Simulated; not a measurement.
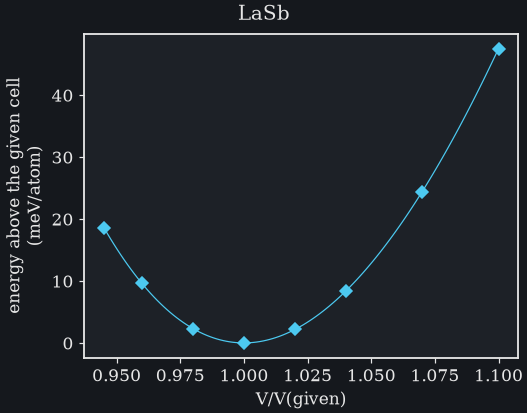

**Figure.** Energy above the given cell against V/V(given) for LaSb, space group P6_3/mmc (No. 194) (cell built by us, not taken from a database).

V(given) is 36.38 Å³/atom.

A third-order Birch–Murnaghan fit gives V0 = 36.38 Å³/atom, B0 = 49.2 GPa and B′ = 4.1. The energy above the given cell is 18.60 meV/atom at V/V(given) 0.945 and 47.53 meV/atom at 1.100; the lowest computed point is at V/V(given) 1.000 (0.00 meV/atom). The solid is metallic at every point.

Calculation: plane-wave density functional theory, PAW datasets, Gaussian smearing 0.05 eV: equation of state, the given cell scaled in volume with shape and atoms relaxed at each volume (as far as symmetry leaves them free); third-order Birch-Murnaghan fit. Level: PBE, no spin polarisation.

- PAW set: soft_2
- wave cutoff: 420 eV
- k mesh: 8×8×4

Cell as given: a = 4.572 Å, b = 4.572 Å, c = 8.037 Å, α = 90.00°, β = 90.00°, γ = 120.00°; 4 atoms.

Wall time of the runs with 4 atoms in the input, where recorded: PBE fixed-volume relaxation (7 runs), 11 to 18 s each; PBE single point, 37 s. They ran on 2 threads of Arm Neoverse V2. The times give a sense of scale, and aren't a controlled comparison. The hosts were shared, so the times are rough. The program was a development build.
